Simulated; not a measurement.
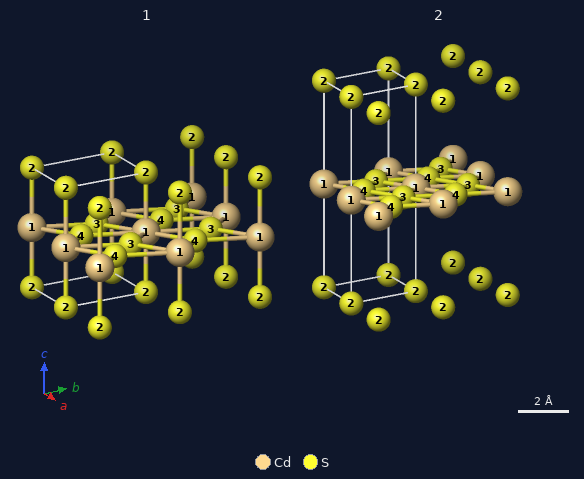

Two geometries of solid CdS3 (a generated structure, set up in P6/mmm) (coarse preliminary run), drawn at one scale. One is the start of a relaxation, the other its converged end. The picture is a ball-and-stick view of the cell of the calculation, repeated 2 × 2 × 1 with one cell outlined, seen slightly off an axis.

Computed with an electronic-structure code, DFT PBE, scalar-relativistic, plane waves, PAW. Set-up: plane-wave cutoff 420 eV; k-point mesh 6 × 6 × 2; occupations gaussian; smearing width 0.1 eV; no spin polarisation; cell and atoms relaxed; force threshold 0.04 eV/Å; at most 70 steps.

> Which geometry has the lower energy?

Structure 1 is the relaxed one. The energy falls by 1898 meV per atom in 14 accepted moves (16 points after the start). All forces vanish by symmetry, so only the cell relaxes. The pressure goes from 36.21 to 0.02 GPa. At 2 points the geometry stayed and the basis and grid were re-selected for the new cell (energy shift of 21.7 meV per atom at most each time). The atoms keep their places relative to the cell (all moves are under 0.005 Å). Cell: a = b 3.850 → 4.777 Å (+24.1 %), c 8.565 → 4.958 Å (−42.1 %). Volume −10.9 %. Among the contacts that change: Cd1–S2 4.282 → 2.479 Å, S3–S4 2.223 → 2.758 Å, Cd1–S3 2.223 → 2.758 Å. New near contacts form: Cd1–S2 (4.28 → 2.48 Å). The space group stays P6/mmm (No. 191). The run took 71 s on 1 thread of Arm Neoverse N1, with other jobs on the host, peak memory 0.38 GiB.
